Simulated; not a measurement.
System: CdBr₂, space group R-3m, 3 atoms in the primitive cell, relaxed with r2SCAN+rVV10; a = 3.982 Å, c = 18.851 Å (hexagonal axes). Starting point: r2SCAN, built-in PAW set, no spin polarisation, no spin-orbit coupling, 4×4×4 k mesh, 500 eV cutoff, fixed occupations. Many-body step: G0W0 with empty bands 140, screening cutoff 80 eV and frequency treatment contour deformation.

In r2SCAN the smallest gap over these k points is 3.48 eV, with direct gaps of 3.63 eV at Γ, 3.99 eV at F and 4.72 eV at Z.

What does G0W0 give?

Answer. Over the k points that were corrected, the smallest gap goes from 3.48 eV in r2SCAN (F to Γ) to 4.69 eV in G0W0 (Z to Γ), a change of +1.21 eV (+35 %). Counted from the valence top, the lowest empty level moves by +1.21 eV at Γ, +1.34 eV at F and +1.43 eV at Z; over the 13 points that were corrected the shifts run from +1.21 to +1.57 eV: a spread of 0.36 eV on a mean of 1.44 eV, so one scissor shift describes this level only roughly. The quasiparticle weight (renormalisation factor) lies between 0.79 and 0.83 for the top filled and first empty levels.

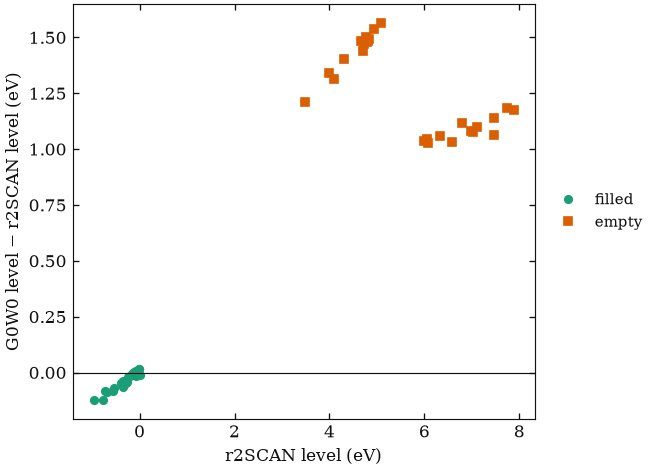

Change of each level from r2SCAN to G0W0 against its r2SCAN energy, both sets counted from their own valence top.

```csv
k point,r2SCAN direct gap (eV),G0W0 direct gap (eV)
Γ,3.63,4.84
F,3.99,5.34
Z,4.72,6.15
```

The k mesh is coarse (spacing up to 0.46 Å⁻¹), so the values aren't converged. The filled d shell of Cd makes such GW gaps lie low. Spin-orbit coupling is left out, which matters for Br. The PAW data sets were made with another functional. The cell was built by a generator and needn't be a form met in nature. Bands, cutoffs and mesh are finite, so these values aren't at the basis limit.

Cost: the run behind this (3 atoms in its input) took 4.4 min on 2 threads of Intel Xeon at 2.5 GHz (Skylake/Cascade Lake), with a peak memory of 0.82 GiB. Command: `dft run input.yaml --threads 2 --pin off --max-ram 3686MiB --backend cpu --events-out ev --progress --plain --runs-dir out`. The host was shared, and the program was a development build.
